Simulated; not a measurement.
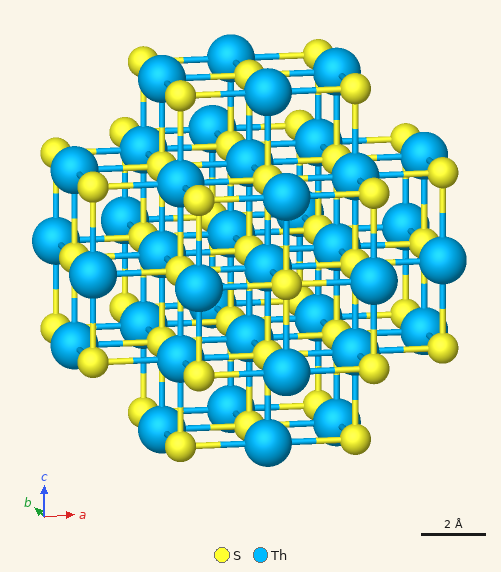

This is the input geometry for a relaxation of crystalline ThS (a generated structure, set up in Fm-3m). A ball-and-stick model of the conventional cell (4 times the calculation's cell), seen slightly off an axis. Lengths and directions refer to the drawn axes.

The start is a swapped structure.

All numbers below come from DFT, PAW plane waves, PBE.

Input
```yaml
crystal:
  lattice:
    - [0.0, 2.81359, 2.81359]
    - [2.81359, 0.0, 2.81359]
    - [2.81359, 2.81359, 0.0]
  atoms:
    - { symbol: S, position: [0.5, 0.5, 0.5] }
    - { symbol: Th, position: [0.0, 0.0, 0.0] }
  symmetry: { tolerance: 0.0003 }
kpoints:
  mp_grid: { grid: [10, 10, 10], shift: [0, 0, 0] }
magnetization:
  spin_polarized: false
scf:
  occupations: { method: fermi_dirac }
  lower_state_search: "off"
hamiltonian:
  pseudopotentials: { kind: paw }
  xc: pbe
basis:
  ecutwfc: 420
  fft_grid_basis: typed
relax:
  max_steps: 80
  cell: { p_target: 0.0 }
  f_tol: 0.03
output:
  forces: true
  stress: true
  eigenvalues: true
  bader: true
  populations: true
  elf: true
  write_potential: true
  volumetric_format: npy
  dos:
    e_range: [-12, 8]
    de: 0.05
    projected: { site_lists: { S: [S], Th: [Th] } }
  write_density: true
checkpoint:
  read: saved_state
```

Launched with:
```bash
dft run input.yaml --threads 2 --pin off --max-ram 2560MiB --backend cpu --events-out ev --progress --plain --runs-dir out
```

**Predict the outcome.**

After 3 accepted moves (5 points after the start) the energy has fallen by 40.6 meV per cell of the calculation. All forces vanish by symmetry, so only the cell relaxes. Pressure: 6.27 GPa at the start and −0.01 GPa at the end. The line search rejected the trial step at point 1 of the run, counted from 0. At 1 point the geometry stayed and the basis and grid were re-selected for the new cell (energy shift of 0.3 meV per cell of the calculation at most each time). The atoms keep their places relative to the cell (all moves are under 0.005 Å). The volume changes by +4.9 %, with a = b = c 5.627 → 5.717 Å (+1.6 %). Near-neighbour distances that change, for instance: S1–Th2 2.814 → 2.859 Å. The space group stays Fm-3m (No. 225). Cost: 9.7 s on 2 threads of Arm Neoverse V2 (shared host), peak memory 0.37 GiB.

Step by step:

```json
{"step": "0", "E − E(0), meV/atom": "0.00", "pressure, GPa": "6.27", "volume, Å³/atom": "22.273", "note": ""}
{"step": "1", "E − E(0), meV/atom": "52.30", "pressure, GPa": "-9.06", "volume, Å³/atom": "25.692", "note": "rejected"}
{"step": "2", "E − E(0), meV/atom": "-19.54", "pressure, GPa": "-0.97", "volume, Å³/atom": "23.555", "note": ""}
{"step": "3", "E − E(0), meV/atom": "-20.16", "pressure, GPa": "-0.08", "volume, Å³/atom": "23.375", "note": ""}
{"step": "4", "E − E(0), meV/atom": "-20.17", "pressure, GPa": "0.00", "volume, Å³/atom": "23.360", "note": ""}
{"step": "5", "E − E(0), meV/atom": "-20.31", "pressure, GPa": "-0.01", "volume, Å³/atom": "23.360", "note": "same geometry, new basis"}
```

The structure at the end:

```
CELL_PARAMETERS angstrom
0.00000 2.85861 2.85861
2.85861 0.00000 2.85861
2.85861 2.85861 0.00000
ATOMIC_POSITIONS crystal
S 0.50000 0.50000 0.50000
Th 0.00000 0.00000 0.00000
```

The end point in the same view:

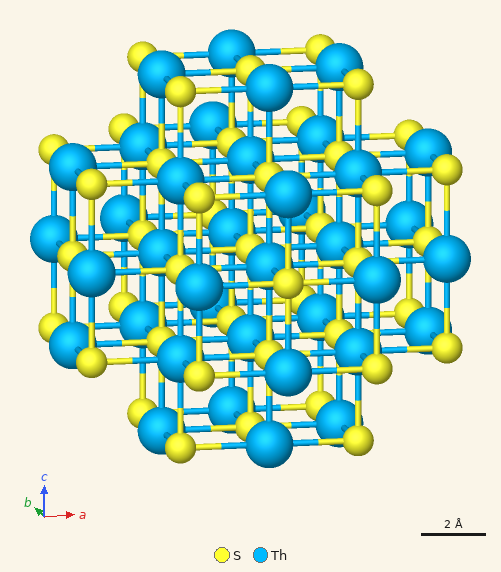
